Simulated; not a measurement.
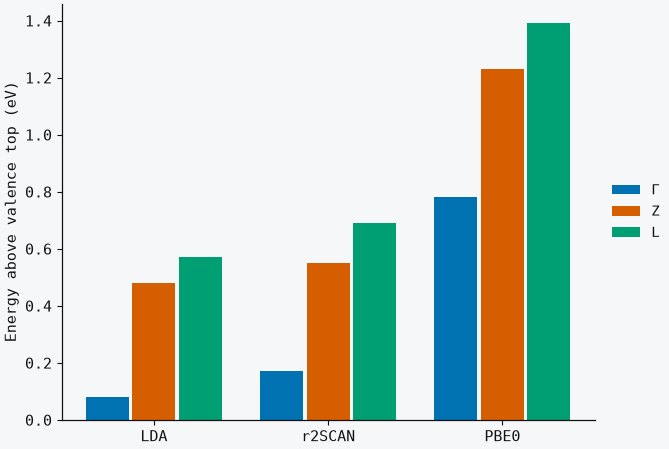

Lowest conduction level at each named k point, counted from the valence-band top at Γ, by several methods on one cell of Sb$_{2}$Se$_{3}$, space group R-3m, 5 atoms in the primitive cell, relaxed with r2SCAN+rVV10; a = 4.026 Å, c = 28.991 Å (hexagonal axes). All runs are without spin-orbit coupling and carry no moments. In reduced coordinates of the cell that was run, Z is (0.5, 0.5, 0.5) and L is (0.5, 0, 0).

| method | program | Γ (eV) | Z (eV) | L (eV) |
| --- | --- | --- | --- | --- |
| LDA | unnamed code | 0.08 | 0.48 | 0.57 |
| r2SCAN | unnamed code | 0.17 | 0.55 | 0.69 |
| PBE0 | unnamed code | 0.78 | 1.23 | 1.39 |

Estimate the HSE06 values. It was run as: HSE06, built-in PAW set, 4×4×4 k mesh, 420 eV cutoff, Fermi-Dirac smearing of 0.02 eV.

Answer. HSE06 gives 0.30 eV at Γ, 0.71 eV at Z and 0.86 eV at L, which is +0.22 eV from LDA at Γ.

Does HSE06 shift these levels rigidly from LDA?

Answer. The shifts are +0.22 eV at Γ, +0.23 eV at Z and +0.29 eV at L, and at points that aren't plotted +0.27 eV (F): over the named points that both runs hold, a spread of 0.07 eV on a mean of 0.25 eV, so one shift describes them only roughly.

How do the methods rank at Γ?

Answer. From low to high: LDA 0.08, r2SCAN 0.17, HSE06 0.30, PBE0 0.78 eV.

Settings. LDA: built-in PAW set, 8×8×8 k mesh, 420 eV cutoff, Fermi-Dirac smearing of 0.02 eV. r2SCAN: built-in PAW set, 8×8×8 k mesh, 500 eV cutoff, Fermi-Dirac smearing of 0.02 eV. PBE0: built-in PAW set, 4×4×4 k mesh, 420 eV cutoff, fixed occupations.

These are four of the 5 methods that were run on this cell. The PAW data sets were made with another functional. The cell was built by a generator and needn't be a form met in nature. Spin-orbit coupling is left out, which matters for Sb and Se. LDA, GGA and most meta-GGA functionals understate gaps. HSE06 and PBE0: the k mesh is coarse, so the values aren't converged, least of all with exact exchange. In reduced coordinates of the cell that was run, F is (0.5, 0.5, 0).

Wall time of the runs with 5 atoms in the input: LDA single point, 4.8 s; r2SCAN single point, 13 s; PBE0 single point, 2.3 min; HSE06 single point, 3.1 min. They ran on 4 threads of Intel Xeon Platinum 8488C (Sapphire Rapids) or Intel Xeon at 2.7 GHz. Launch command of the longest: `dft run input.yaml --threads 4 --pin off --max-ram 4608MiB --backend cpu --events-out ev --progress --plain --runs-dir out`. The times give a sense of scale, and aren't a controlled comparison. The hosts were shared, so the times are rough. The program was a development build.
